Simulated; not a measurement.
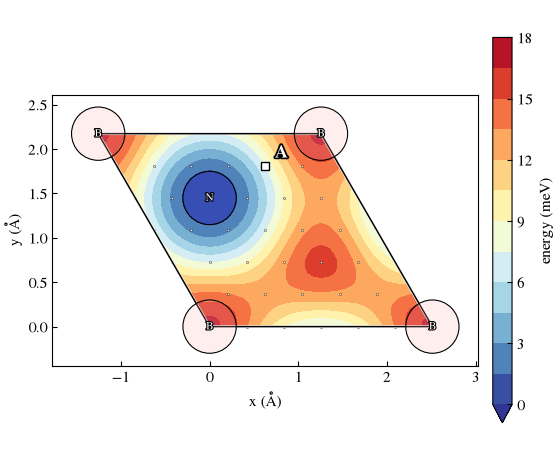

Se on a two-dimensional sheet of BN of the honeycomb type (8 atoms of substrate and one adsorbate in a 2 × 2 cell). 
- Se is moved over the surface cell; relaxed at each place: the height of the adsorbate's atoms; substrate rigid; the origin of the map has the adsorbate above B1.
- Places are given modulo a cell vector. The map is drawn in real space over the plane of the surface.
- The grid has 6 × 6 points; 10 points were computed and 26 follow by symmetry.
- Places are given in fractions of the 1 × 1 surface cell.
- Energies are in meV, from the lowest grid point.
- Method: DFT PBE+D3(BJ), scalar-relativistic, plane waves, PAW. Settings: cutoff 420 eV, k-mesh 6×6×1, gaussian smearing 0.05 eV, spin-polarised.

The picture shows filled contours, dots at the grid points, labelled circles for the atoms of the top layer, the outline of one cell of the plane, the point A. Between grid points the surface is interpolated.

Question: Is A at rest? If not, where is it pushed?

Answer: A, at (4/6, 5/6) of the cell vectors, is not a stationary point. The computed force is 0.018 eV/Å in the plane, pointing down and left in the picture (components −0.016 and −0.009 eV/Å).

PAW datasets: the set soft_1.

Timing: the run behind this (9 atoms in its input) took 70 min of wall time on one thread of Arm Neoverse N1. The command was `dft run input.yaml --threads 1 --pin off --max-ram 3072MiB --backend cpu --events-out ev --progress --plain --runs-dir out`. The host was shared, and the program was a development build.
